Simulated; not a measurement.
H9ClO4: several calculations on one system

**1. Relaxation**

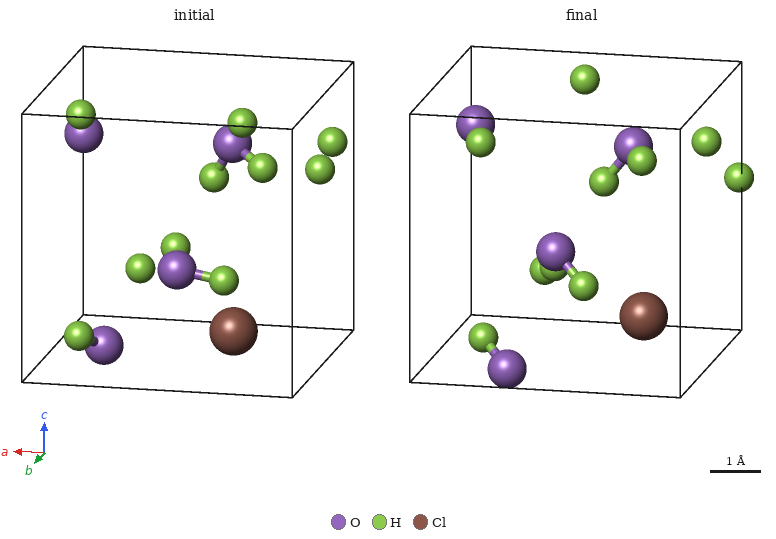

The structure of an amorphous cell of composition H9ClO4 before (left) and after (right) a relaxation, at one scale.

Style: ball-and-stick. Shown: the cell of the calculation, from a free direction.

The cell holds 4 H2O + 1 HCl. The run prepares the start of a later molecular dynamics calculation, from a guessed geometry.

Method: DFT PBE-D3(BJ), scalar-relativistic, plane waves, PAW. Set-up: plane-wave cutoff 420 eV; k-point mesh 1 × 1 × 1; occupations fermi dirac; smearing width 0.02 eV; no spin polarisation; atoms relaxed in a fixed cell; force threshold 0.3 eV/Å; at most 15 steps.

### Summarise the run.

The largest move is that of an H atom, 1.27 Å roughly along [1 0 1]. By element the largest moves are H 1.27 Å, O 0.80 Å, Cl 0.74 Å. The lattice vectors keep their values. Near-neighbour distances that change, for instance: Cl–H 1.280 → 1.364 Å, H–O 0.969 → 1.004 Å, H–O 0.969 → 0.982 Å. Among the angles between lasting bonds that change: H–O–H 104.0° → 100.6°. After 10 accepted moves (11 points after the start) the energy has fallen by 218 meV per atom. The largest force component goes from 1.1 to 0.19 eV/Å. The line search rejected the trial step at point 10 of the run, counted from 0. The run took about 22 core-seconds on a shared host.

Limits of the set-up: the program's low-accuracy preset was used; the periodic images lie only 5.6 Å apart, so the values are limited by the cell's size.

**2. Dynamics**

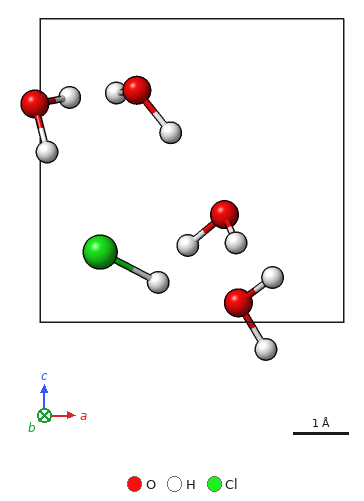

Starting frame of a dynamics run of a periodic cell with 4 H2O + 1 HCl at 1.054 g/cm³. Style: ball-and-stick. Shown: the simulation cell, along the b axis.

These are results of an electronic-structure code, DFT PBE-D3(BJ), scalar-relativistic, plane waves, PAW, not measurements.

Input
```yaml
accuracy: low
crystal:
  lattice:
    - [5.550499, 0.0, 0.0]
    - [0.0, 5.550499, 0.0]
    - [0.0, 0.0, 5.550499]
  atoms:
    - { symbol: O, position: [-0.02150961, 0.02298661, 0.71560417] }
    - { symbol: H, position: [0.09339316, 0.16002382, 0.73707917] }
    - { symbol: H, position: [0.0186715, -0.04166236, 0.5572639] }
    - { symbol: O, position: [0.64905957, 0.96083989, 0.06029964] }
    - { symbol: H, position: [0.76176403, 0.85307586, 0.14390978] }
    - { symbol: H, position: [0.73987423, 0.99173582, -0.09301091] }
    - { symbol: O, position: [0.31452207, 0.37539095, 0.76073366] }
    - { symbol: H, position: [0.24713135, 0.53686678, 0.75172417] }
    - { symbol: H, position: [0.42602734, 0.36544657, 0.62060928] }
    - { symbol: O, position: [0.60332098, 0.37127017, 0.35110083] }
    - { symbol: H, position: [0.48238657, 0.44879251, 0.24956489] }
    - { symbol: H, position: [0.64134504, 0.22459981, 0.25798447] }
    - { symbol: Cl, position: [0.19375822, 0.7413991, 0.22762567] }
    - { symbol: H, position: [0.38486425, 0.85923808, 0.12786109] }
basis:
  ecutwfc: 420.0
kpoints:
  mp_grid: { grid: [1, 1, 1] }
hamiltonian:
  xc: pbe
  dispersion: d3bj
scf:
  occupations: { method: fermi_dirac, width: 0.02 }
  lower_state_search: "off"
md:
  timestep: 0.5
  n_steps: 300
  ensemble: nvt_langevin
  temperature: 1000.0
  initial_velocities: maxwell_boltzmann
  seed: 245794
  friction: 0.02
```

Command:
```bash
dft run input.yaml --threads 1 --pin off --max-ram 3072MiB --backend cpu --events-out ev --progress --plain --runs-dir out
```

### What does the trajectory do?

The mean temperature in the second half is 1077 K (standard deviation 211 K). The potential energy in the second half lies on average 112 meV per atom above the first frame. Root-mean-square distances from the starting positions over the second half, with the common drift of all atoms taken out: H 0.82 Å, O 0.58 Å, Cl 0.42 Å. The heavy atoms stay within a fraction of a molecule's size of their starting places; so short a run doesn't tell a liquid from a solid.

Along the run (each row but the first and the last is the mean over the interval that it begins):

```tsv
time (fs)	potential energy (meV/atom)	T (K)
0.0	0.0	929
18.5	97.0	820
37.0	103.1	758
55.5	99.1	1138
74.0	112.0	1198
92.5	119.9	1196
111.0	106.2	1118
129.5	105.7	872
148.0	135.6	683
```

The paths of the atoms:

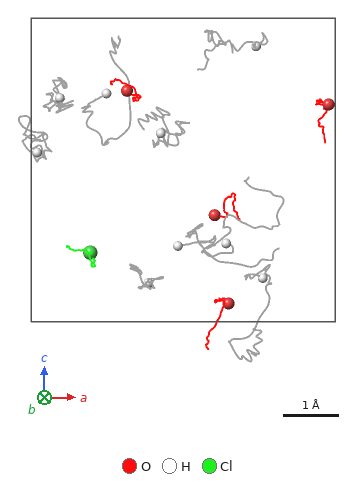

Limits of the set-up: the program's low-accuracy preset was used; the periodic images lie only 5.6 Å apart, so the values are limited by the cell's size.

**3. Dynamics**

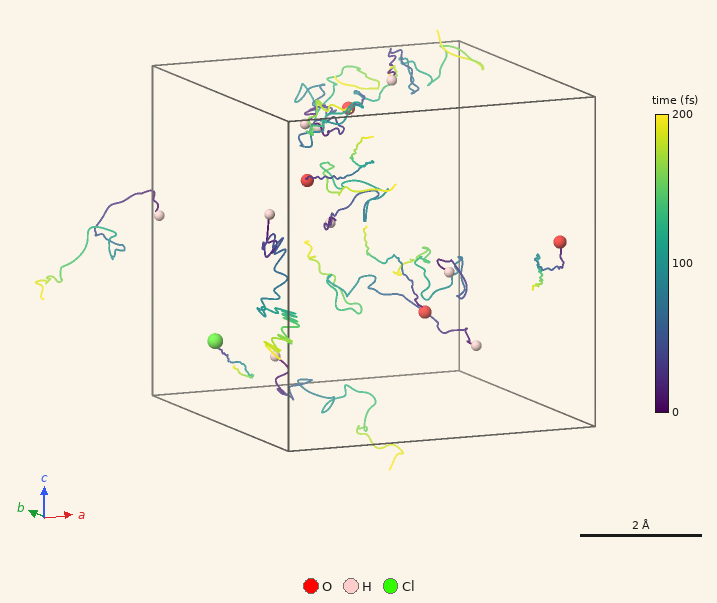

A Born-Oppenheimer molecular dynamics run of a periodic cell with 4 H2O + 1 HCl at 1.054 g/cm³, 200 fs long. It starts from the last geometry of an earlier run, with fresh velocities. Lines trace each atom's path, coloured by time; spheres stand at the starting positions. Seen slightly off an axis in the simulation cell.

Theory: DFT PBE-D3(BJ), scalar-relativistic, plane waves, PAW. Set-up: plane-wave cutoff 420 eV; k-point mesh 1 × 1 × 1; Fermi-Dirac smearing 0.02 eV; low-accuracy preset; Nosé-Hoover thermostat (NVT); set temperature 1000 K; time step 0.5 fs; thermostat time 200.0 fs.

Question: What do the traces tell about the motion?

Answer: In the second half of the run the atoms are, in the root-mean-square, this far from where they began (common drift taken out): H 1.66 Å, O 1.09 Å, Cl 0.80 Å. The molecules turn and drift from their places. Bond changes: 2 H–O bonds form between 82 fs and 88 fs; one Cl–H bond breaks at about 114 fs; one H–O bond breaks at about 120 fs; one Cl–H bond forms at about 162 fs. The conserved quantity stays between −0.98 and 1.2 meV per atom of its start. A straight-line fit has a slope that amounts to +0.05 meV per atom over 200 fs (under 0.1 % of the mean kinetic energy), and the ripple about it is 2.0 % of the kinetic energy's fluctuation. With a drift under 2 % and a ripple under 7 %, the integration is accurate.

Limits of the set-up: the program's low-accuracy preset was used; the periodic images lie only 5.6 Å apart, so the values are limited by the cell's size.
